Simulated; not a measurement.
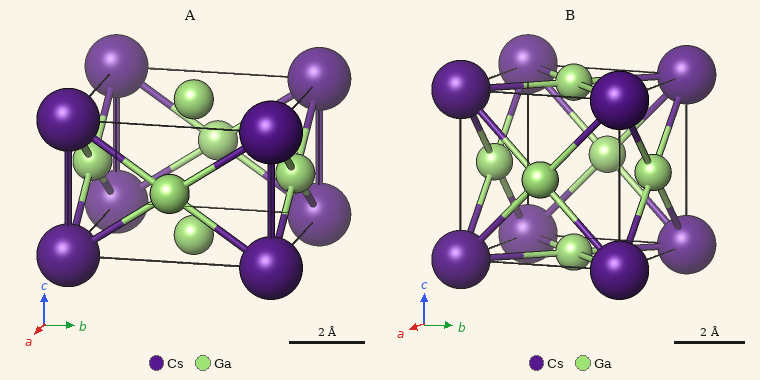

Two structures of CsGa3, each relaxed to rest (conventional cells in solid outline, small ones repeated, not to one scale). Method: DFT PBE, scalar-relativistic, plane waves, PAW, without spin polarisation.

Question: What are A and B?

Answer: A: 4 atoms a cell on a primitive tetragonal lattice, P4/mmm. B: Cu₃Au (L1₂) type, Pm-3m.

Question: Which has the lower energy, and by how much?

Answer: A is lower, by 37 meV/atom at this level of theory (energies at zero smearing). Volumes: A 29.3, B 30.5 Å³/atom.

One or both may be structure types tried for this composition rather than known phases.

Cost: of two timed runs behind this (PBE cell relaxation), the shorter took 49 s of wall time and the longer 10 min, on one thread of Arm Neoverse V1 or Arm Neoverse V2. Shared hosts; development build.
